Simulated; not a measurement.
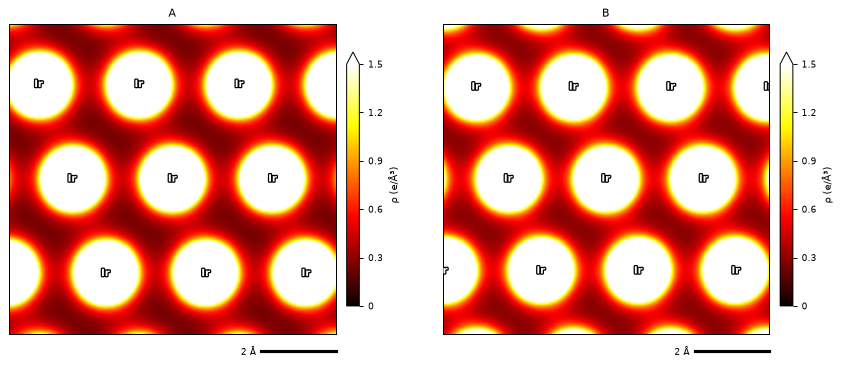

Ir. The valence pseudo-density of two cells that differ in size, on the (001) plane of each (indices in the axes of the calculation cell), at one length scale and on one colour scale: A has 15.1 Å³ an atom and B 13.9.

The calculation used DFT, PBE, plane waves (420 eV) with PAW, scalar-relativistic.

The density is the valence pseudo-density of a PAW calculation; it isn't the true density close to the nuclei.

The larger cell:

```xyz
1
Lattice="-1.5558 1.5558 1.5558 1.5558 -1.5558 1.5558 1.5558 1.5558 -1.5558" Properties=species:S:1:pos:R:3 pbc="T T T"
Ir    0.0000    0.0000    0.0000
```

The smaller cell: a = 2.621 Å, b = 2.621 Å, c = 2.621 Å, α = 109.47°, β = 109.47°, γ = 109.47°.

Q: What changes from the larger cell to the smaller?

A: From the larger cell to the smaller, Ir–Ir goes from 2.69 to 2.62 Å, and the density at its midpoint from 0.45 to 0.51 e/Å³; the pressure goes from 0.1 to 32 GPa.

Run times: two timed runs behind this (PBE equation of state) needed 3.2 s of wall time each, on one thread of Intel Xeon Platinum 8259CL (Skylake/Cascade Lake). The hosts were shared with other jobs. The program was a development build.
